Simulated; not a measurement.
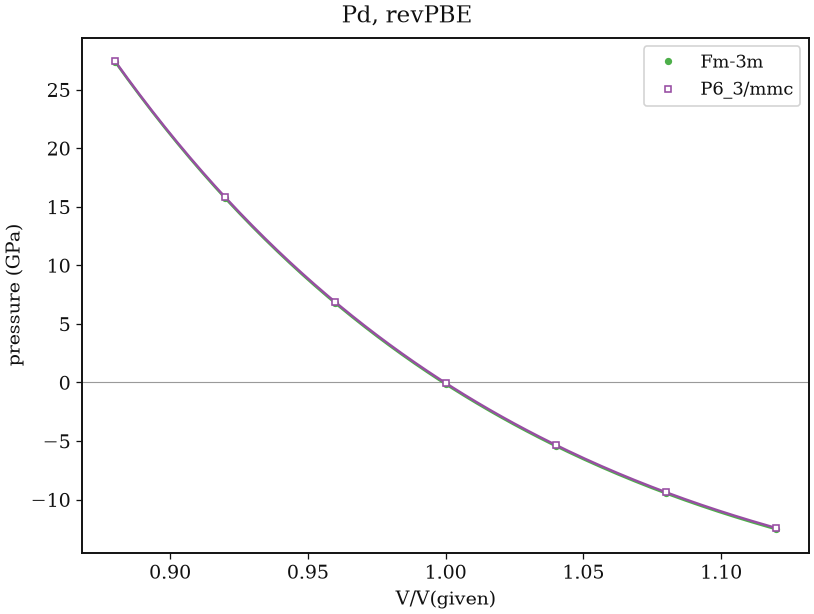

How it was computed, with an electronic-structure code: plane-wave DFT, scalar-relativistic PAW made under PBE with cores redone for the functional, no dispersion; the given relaxed cell is scaled uniformly, energy at zero smearing counts from the unscaled cell, pressure at the given Fermi-Dirac smearing is positive in compression. Level: revPBE, no spin polarisation.

wave cutoff 420 eV; smearing width 0.1 eV.

Pressure against V/V(given), with one curve for each structure, for Pd.

Settings that differ: Fm-3m: k mesh 22×22×22; P6_3/mmc: k mesh 15×15×4; V(given) differs: Fm-3m 15.69 Å³/atom, P6_3/mmc 15.71 Å³/atom.

The fitted equilibrium volumes, smallest first, are Fm-3m 15.64, P6_3/mmc 15.67 Å³/atom. The fitted bulk moduli, smallest first, are P6_3/mmc 152, Fm-3m 153 GPa. For Fm-3m, the pressure falls from 27.38 GPa at V/V(given) 0.88 to −12.54 GPa at 1.12, and changes sign near 1.00. For P6_3/mmc, the pressure falls from 27.44 GPa at V/V(given) 0.88 to −12.43 GPa at 1.12, and changes sign near 1.00.

Time and hardware: 14 timed runs behind this (revPBE equation of state) needed 1.6 to 6.4 s of wall time each (median 2.6 s), on 2 to 4 threads (processor not recorded). The program was a development build.
